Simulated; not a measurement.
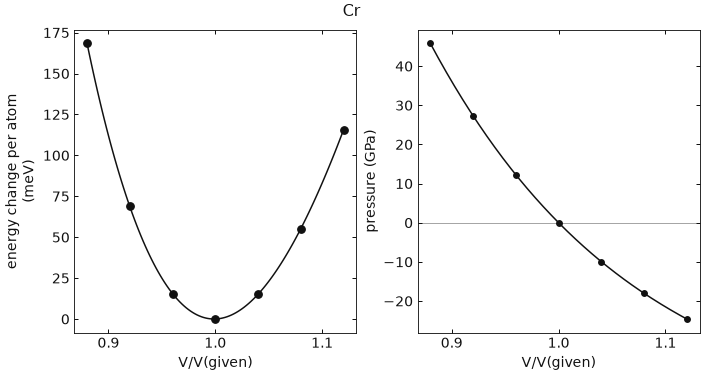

Method: plane-wave DFT, scalar-relativistic PAW made under PBE with cores redone for the functional, no dispersion; the given relaxed cell is scaled uniformly, energy at zero smearing counts from the unscaled cell, pressure at the given Fermi-Dirac smearing is positive in compression. Level: LDA, no spin polarisation.

- wave cutoff: 420 eV
- smearing width: 0.1 eV
- k mesh: 10×10×16

Cell as given: a = 4.152 Å, b = 4.152 Å, c = 2.230 Å, α = 90.00°, β = 90.00°, γ = 120.00°; 3 atoms.

**Figure.** Energy change per atom and pressure against V/V(given) for Cr, space group P6/mmm (No. 191).

V(given) is 11.10 Å³/atom.

A third-order Birch–Murnaghan fit gives V0 = 11.08 Å³/atom, B0 = 277 GPa and B′ = 4.1. The energy change per atom is 168 meV at V/V(given) 0.88 and 116 meV at 1.12; the lowest computed point is at V/V(given) 1.00 (0 meV). The pressure falls from 45.82 GPa at V/V(given) 0.88 to −24.60 GPa at 1.12, and changes sign near 1.00.

Limits of the calculation: held non-magnetic: a magnetic state may lie lower.

Input of one of the runs behind the figure:
```
crystal:
  lattice:
    - [4.0953953101, 0.0, 0.0]
    - [-2.0476976551, 3.5467163771, 0.0]
    - [0.0, 0.0, 2.1999008321]
  atoms:
    - { symbol: Cr, position: [1.0, 0.0, 0.0] }
    - { symbol: Cr, position: [0.3333333333, 0.6666666667, 0.5] }
    - { symbol: Cr, position: [0.6666666667, 0.3333333333, 0.5] }
hamiltonian:
  xc: lda
  pseudopotentials:
    kind: paw
    paw:
      Cr: "pseudopotentials/Cr.paw"
basis:
  ecutwfc: 420
  fft_grid_basis: typed
kpoints:
  mp_grid: { grid: [10, 10, 16], shift: [0, 0, 0] }
magnetization:
  spin_polarized: false
scf:
  occupations: { method: fermi_dirac, width: 0.1 }
  lower_state_search: "off"
output:
  stress: true
  write_density: true
  write_potential: true
  elf: true
  volumetric_format: npy
```

Cost: 7 timed runs behind this (inputs of 3 atoms) needed 2.1 to 3.8 s of wall time each (median 2.4 s), on 2 threads of Arm Neoverse V2. The hosts were shared, and the program was a development build.
